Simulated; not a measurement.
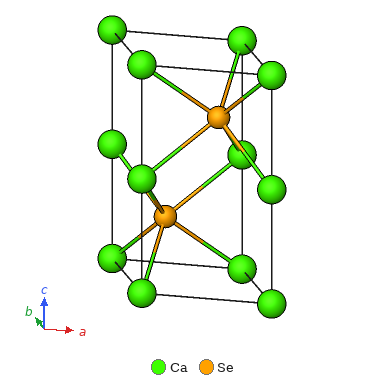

System: CaSe, space group P6_3/mmc (No. 194) (cell built by us, not taken from a database). The picture shows the cell.

Input of the run:
```
crystal:
  lattice:
    - [4.0834242488, 0.0, 0.0]
    - [-2.0417121244, 3.5363491339, 0.0]
    - [0.0, 0.0, 7.1036652512]
  atoms:
    - { symbol: Ca, position: [0.0, 0.0, 0.0] }
    - { symbol: Ca, position: [0.0, 0.0, 0.5] }
    - { symbol: Se, position: [0.3333333333, 0.6666666667, 0.25] }
    - { symbol: Se, position: [0.6666666667, 0.3333333333, 0.75] }
kpoints:
  mp_grid: { grid: [6, 6, 4] }
hamiltonian:
  xc: pbesol
scf:
  occupations: { method: fixed }
phonons:
  method: dfpt
  dielectric: true
  qpoints: [[0, 0, 0]]
  rigid_motions: translations
```

Run as:
```bash
dft run input.yaml --threads 2 --pin off --max-ram 2211MiB --backend cpu --events-out ev --progress --plain --runs-dir out
```

Calculation: Born effective charges by linear response at the zone centre, in units of the proton charge, Cartesian axes of the given cell; DFT, PBEsol, plane waves, PAW. Level: PBEsol, no spin polarisation.

- periodic directions: 3
- potentials: PAW
- wave cutoff: 420 eV
- k mesh: 6×6×4

Describe the result: the mean Born effective charge of each atom. The cases: Ca 1; Ca 2; Se 1; Se 2.

All are equal in size, 2.36 e, and the charges add up to 0.00 e. Ca 1, Ca 2, Se 1 and Se 2 are equally anisotropic; for Ca 1: its diagonal components run from 2.30 to 2.46 e.

```
atom  mean Born effective charge (e)  Born charge xx (e)  Born charge zz (e)
Ca 1                            2.36               2.304               2.464
Ca 2                            2.36               2.304               2.464
Se 1                           -2.36              -2.304              -2.464
Se 2                           -2.36              -2.304              -2.464
```

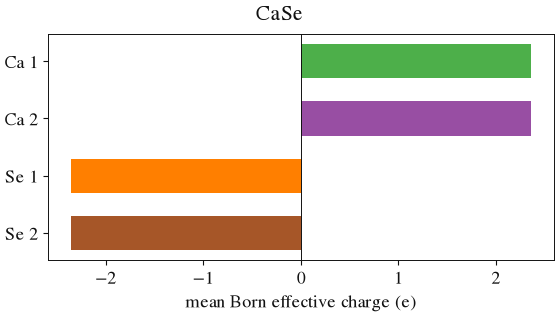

Limits of the calculation: response not fully shown to be converged on the k mesh.

The PBEsol phonon run behind this took 2 min on 2 threads of Arm Neoverse V1, with a peak memory of 0.97 GiB. The host was shared, and the program was a development build.
